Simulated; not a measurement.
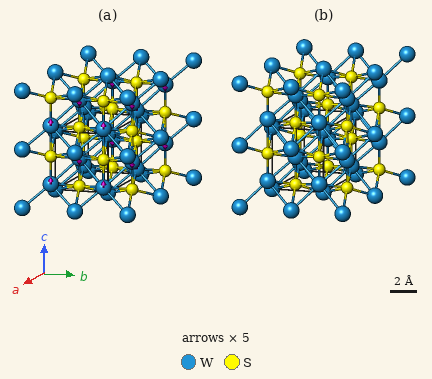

The structure of solid W₃S₂ (built on the A-type sesquioxide_164 type) before (left) and after (right) a relaxation, at one scale. The purple arrows give the displacements (the part carried along by the change of the cell is left out), 5 times their true length.

Style: ball-and-stick. Shown: the cell of the calculation, repeated 2 × 2 × 2 with one cell outlined, from a free direction.

Case: A-type sesquioxide type (P-3m1, No. 164).

Theory: DFT PBE, scalar-relativistic, plane waves, PAW. Set-up: plane-wave cutoff 420 eV; k-point mesh 12 × 12 × 8; occupations gaussian; smearing width 0.1 eV; no spin polarisation; cell and atoms relaxed; force threshold 0.01 eV/Å; at most 80 steps.

Summarise the run.

After 6 accepted moves (8 points after the start) the energy has fallen by 5.2 meV per atom. The largest force component goes from 0.15 to 0.0014 eV/Å. The pressure goes from 0.01 to 0.00 GPa. The line search rejected the trial step at point 4 of the run, counted from 0. The SCF was repeated once at an unchanged geometry on a basis and grid sized afresh for the cell, which shifted the energy by 0.1 meV per atom at most. The largest moves relative to the cell, 0.13 Å, are those of W atoms. By element the largest moves are W 0.13 Å, S 0.02 Å. The volume changes by +0.3 %, with a = b 4.139 → 4.039 Å (−2.4 %), c 5.079 → 5.351 Å (+5.4 %). Near-neighbour distances that change, for instance: S–W 2.670 → 2.965 Å, W–W 2.995 → 2.855 Å, W–W 2.896 → 2.978 Å, S–W 2.409 → 2.386 Å. The space group stays P-3m1 (No. 164).

Cost: the PBE cell relaxation behind this (5 atoms in its input) needed 2.1 min (wall time) on one thread of Intel Xeon Platinum 8488C (Sapphire Rapids), with a peak memory of 0.56 GiB. The command was `dft run input.yaml --threads 1 --pin off --max-ram 2560MiB --backend cpu --events-out ev --progress --plain --runs-dir out`. The host was shared, and the program was a development build.
